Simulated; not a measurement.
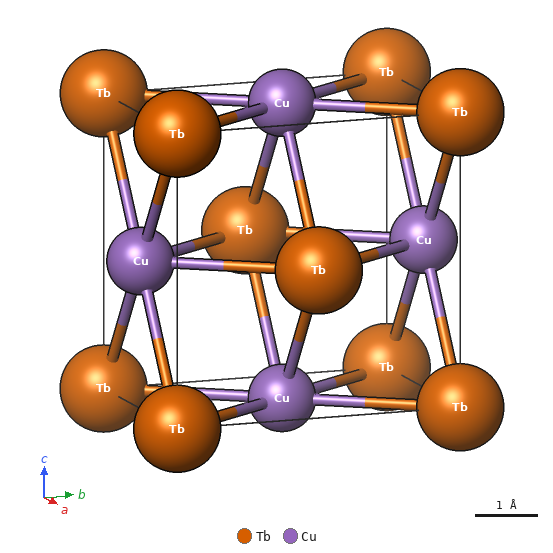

A ball-and-stick picture of a crystal structure, seen slightly off an axis. One unit cell is framed, with atoms on its boundary repeated.

The cell measures a = 3.49 Å, b = 4.93 Å, c = 4.93 Å, α = 89.87°, β = 89.91°, γ = 89.91°.

Treated as bonds: Cu–Tb up to 3.38 Å (cut-off distances).

### What is the chemical formula?

TbCu. The cell holds 2 Tb, 2 Cu, counting shared atoms by their share.

### Describe the connectivity.

The bonds build a three-dimensional framework.

### From which higher-symmetry structure does this one deviate slightly?

Strictly the space group is Cmmm (No. 65, within 0.01 Å). It is a distorted form of a primitive cubic structure, space group Pm-3m (No. 221) within 0.25 Å: caesium chloride (CsCl, B2) type.

Provenance: a structure type known for this compound. Earlier steps of the study may have refined or changed the cell and positions. It was set up as input for a calculation with the program.

Time and hardware: the PBE+U fixed-volume relaxation behind this (4 atoms in its input) was stopped at its time limit after 2.6 min of wall time on 2 threads of AMD EPYC 7B13 (Zen 3), with a peak memory of 2.3 GiB. The host was shared with other jobs. The program was a development build.
